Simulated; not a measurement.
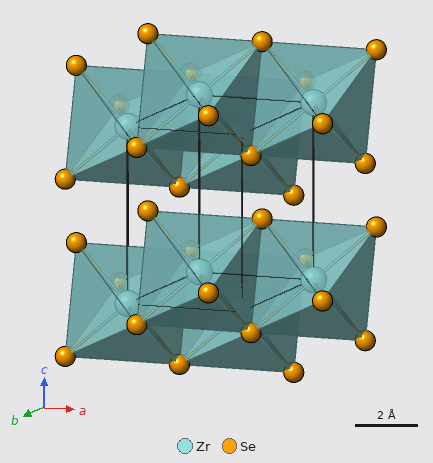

Drawn in the polyhedral manner and seen from a general direction. Lines trace the edges of the simulation cell. A few atoms beyond the faces are included.

The input file of the run:
```yaml
crystal:
  lattice:
    - [3.7881123534, 0.0947028088, 0.0]
    - [-1.8120411384, 3.233250126, 0.0]
    - [0.0, 0.0, 6.1800629117]
  atoms:
    - { symbol: Zr, position: [0.0, 0.0, 0.0] }
    - { symbol: Se, position: [0.3396512758, 0.6663734082, 0.2537975353] }
    - { symbol: Se, position: [0.6603487242, 0.3336265918, 0.7462024647] }
kpoints:
  mp_grid: { grid: [6, 6, 4] }
  band_path:
    path:
      - [0.0, 0.0, 0.0]
      - [0.5, 0.0, 0.0]
      - [0.3333333333, 0.3333333333, 0.0]
      - [0.0, 0.0, 0.5]
      - [0.5, 0.0, 0.5]
      - [0.3333333333, 0.3333333333, 0.5]
    npoints: 1
hamiltonian:
  xc: hse06
scf:
  occupations: { method: fermi_dirac, width: 0.02 }
  n_extra_bands: 4
output:
  forces: true
  stress: true
  eigenvalues: true
  write_density: true
  write_potential: true
  elf: true
  volumetric_format: npy
```
Run as:
```sh
dft run input.yaml --threads 2 --pin off --max-ram 2211MiB --backend cpu --events-out ev --progress --plain --runs-dir out
```

The numbers come from DFT, HSE06, plane waves, PAW, using an energy cutoff of 420 eV, a 6×6×4 sampling of the Brillouin zone, Fermi-Dirac smearing of 0.02 eV, no spin polarisation.

### What is the electronic character?

A semiconductor at this level, with a gap of 0.74 eV, indirect; the smallest direct gap is 1.48 eV.

### Under what pressure is the structure?

The computed pressure is 0.4 GPa (compressed: it would expand). The stress isn't hydrostatic: its largest component is 2.3 GPa in size.

The structure was taken from a structure type filled with these elements by a generator (whether the compound takes this form wasn't checked). The cell was then strained or its atoms displaced on purpose. It was run through an electronic-structure code as a DFT input.

Timing: the HSE06 single point behind this (3 atoms in its input) took 11 min on 2 threads of Arm Neoverse N1, with a peak memory of 2 GiB. The host was shared with other jobs. The program was a development build.
